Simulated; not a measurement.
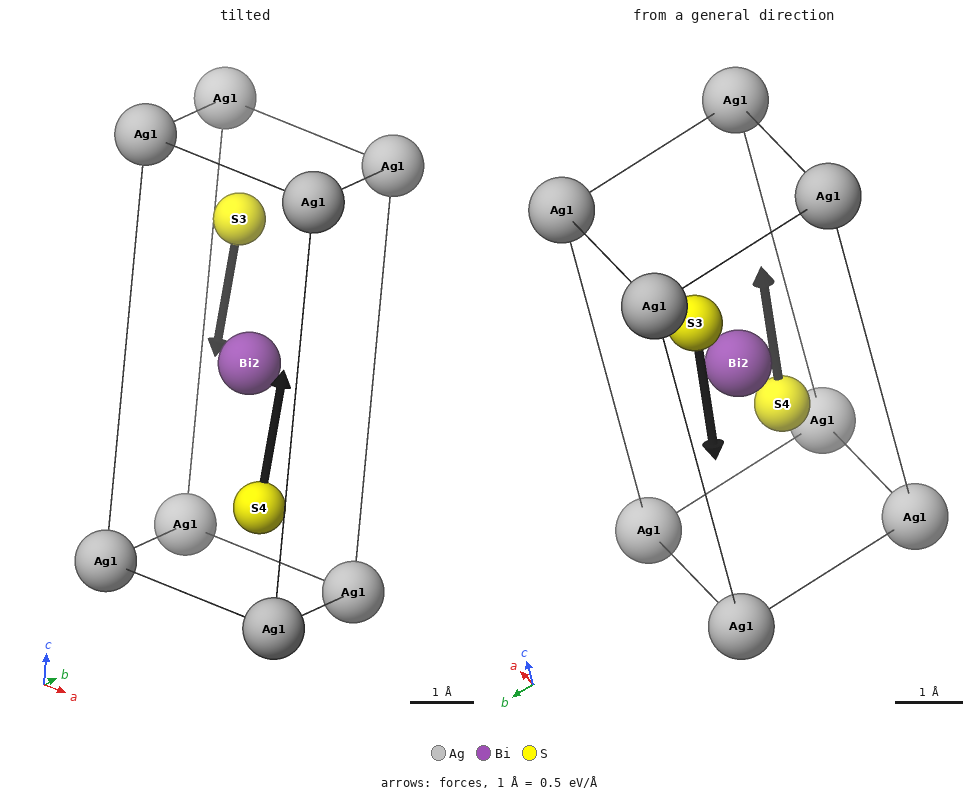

Spheres-only representation of a periodic structure, projected slightly off an axis and from a general direction. The wireframe shows the simulation cell. The arrows are the computed forces on the atoms.

System: AgBiS2. Computational set-up: DFT, PAW plane waves, PBE, wavefunction cutoff 420 eV, a 10×10×10 sampling of the Brillouin zone, Fermi-Dirac smearing of 0.1 eV, no spin polarisation.

Is this an equilibrium geometry?

Answer. No. The atoms still feel forces of up to about 0.95 eV/Å, far above a usual threshold of 0.01 to 0.03 eV/Å.

Which atom carries the strongest force?

Answer. S3 and S4, about 0.95 eV/Å.

Where the cell comes from: a generated cell, made by putting these elements into a known structure type (the compound may or may not exist in this form). No relaxation was applied. The program was used for an electronic-structure calculation on it.

Cost: the run behind this (4 atoms in its input) took 34 s on one thread (processor not recorded). The program was a development build.
